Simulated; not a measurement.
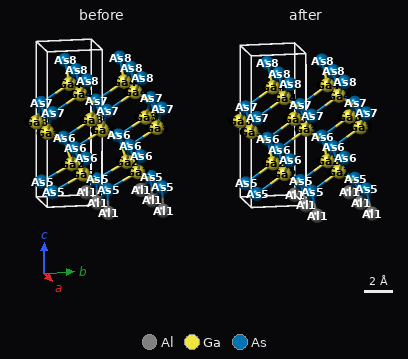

The structure of crystalline AlGa3As4 (a generated structure, set up in P1) (coarse preliminary run) before (left) and after (right) a relaxation, at one scale.

Style: ball-and-stick. Shown: the cell of the calculation, repeated 2 × 2 × 1 with one cell outlined, slightly off an axis.

These are results of an electronic-structure code, DFT PBE, scalar-relativistic, plane waves, PAW, not measurements.

The input:
```yaml
crystal:
  lattice:
    - [4.0009177716, 0.0032292229, 0.0089433245]
    - [0.0032292229, 4.0959607457, 0.0076796635]
    - [0.0252723828, 0.021701482, 11.6152894238]
  atoms:
    - { symbol: Al, position: [-0.0091164272, -0.0817953132, 0.0146443694] }
    - { symbol: Ga, position: [0.5405907491, 0.5475486134, 0.2392665308] }
    - { symbol: Ga, position: [0.0263560986, -0.0018530451, 0.48251127] }
    - { symbol: Ga, position: [0.4871217278, 0.5080084316, 0.7518708538] }
    - { symbol: As, position: [0.4623976614, 0.007833681, 0.1281954141] }
    - { symbol: As, position: [-0.0034095342, 0.5022829852, 0.37217255] }
    - { symbol: As, position: [0.4934214865, -0.0061032753, 0.6373537381] }
    - { symbol: As, position: [0.0026382379, 0.5240779224, 0.8739852738] }
basis:
  ecutwfc: 420
kpoints:
  mp_grid: { grid: [4, 4, 1] }
hamiltonian:
  xc: pbe
scf:
  occupations: { method: gaussian, width: 0.1 }
  lower_state_search: "off"
output:
  forces: true
  stress: true
  eigenvalues: true
relax:
  adjacent_minimum: "off"
  f_tol: 0.025
  max_steps: 60
  cell: { stress_tol: 0.25 }
```

Launched with:
```bash
dft run input.yaml --threads 4 --pin off --max-ram 8192MiB --backend cpu --events-out ev --progress --plain --runs-dir out
```

What changed between the two?

Answer. The atom that moves furthest relative to the cell is Al1 (0.37 Å roughly along [0 3 −1]). Largest moves by element: Al 0.37 Å, Ga 0.28 Å, As 0.16 Å. The drawn cell changes as follows: a 4.001 → 4.085 Å (+2.1 %), b 4.096 → 4.087 Å (−0.2 %), c 11.615 → 11.331 Å (−2.4 %), α 89.8° → 90.0°, β 89.7° → 89.9°; the volume changes by −0.6 %. Near-neighbour distances that change, for instance: Al1–As8 2.966 → 2.479 Å, Ga3–As7 2.783 → 2.485 Å, Ga2–As5 2.302 → 2.491 Å, Ga2–As6 2.669 → 2.486 Å. Bond angles that change, for instance: Al1–As5–Ga2 93.3° → 108.7°, As7–Ga3–As7 96.0° → 110.5°, Ga3–As7–Ga3 96.0° → 110.5°. Within 0.06 Å the space group is P1 at the start and P-4m2 at the end; at a tighter tolerance it can be lower. Over 3 accepted moves (4 points after the start) the energy falls by 174 meV per atom. The largest force component goes from 1.9 to 0.0066 eV/Å. The pressure goes from 2.24 to −0.02 GPa. At 1 point the geometry stayed and the basis and grid were re-selected for the new cell (energy shift of less than 0.05 meV per atom at most each time). Cost: 15 s on 4 threads of Arm Neoverse V2 (shared host), peak memory 0.6 GiB.
